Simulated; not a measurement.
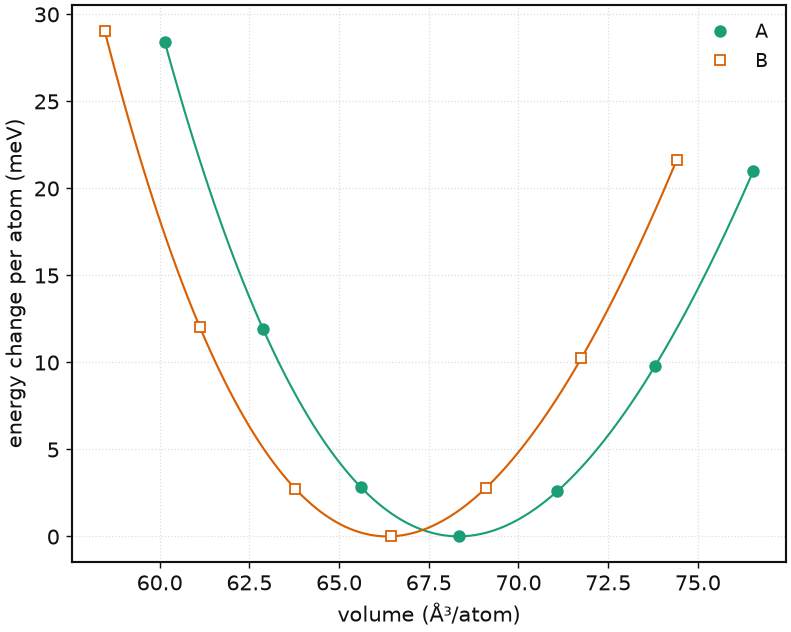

The figure compares two calculations of the energy against volume, each curve from its own zero. The first is for Ba, space group Im-3m (No. 229).

The cell holds 1 atom.

Calculation: plane-wave DFT, scalar-relativistic PAW made under PBE with cores redone for the functional, no dispersion; the given relaxed cell is scaled uniformly, energy at zero smearing counts from the unscaled cell, pressure at the given Fermi-Dirac smearing is positive in compression. Level: BLYP, no spin polarisation.

wave cutoff 420 eV; smearing width 0.1 eV; k mesh 14×14×14.

In the second, the level changes from BLYP to RPBE, each curve being scaled from that level's own relaxed cell.

Q: Which of A and B is the second calculation, and what did the change do?

A: A. The equilibrium volume rises from 66.35 to 68.33 Å³/atom (+3.0 %) and the bulk modulus falls from 8.3 to 7.9 GPa (−4.8 %).

V0 and the bulk modulus come from third-order Birch–Murnaghan fits.

Wall times: RPBE equation of state (7 runs), 4 to 6.8 s each on one thread; BLYP equation of state (7 runs), 5.5 to 6.6 s each on 2 threads. The processor wasn't recorded. Each time covers all that its run computed. The program was a development build.
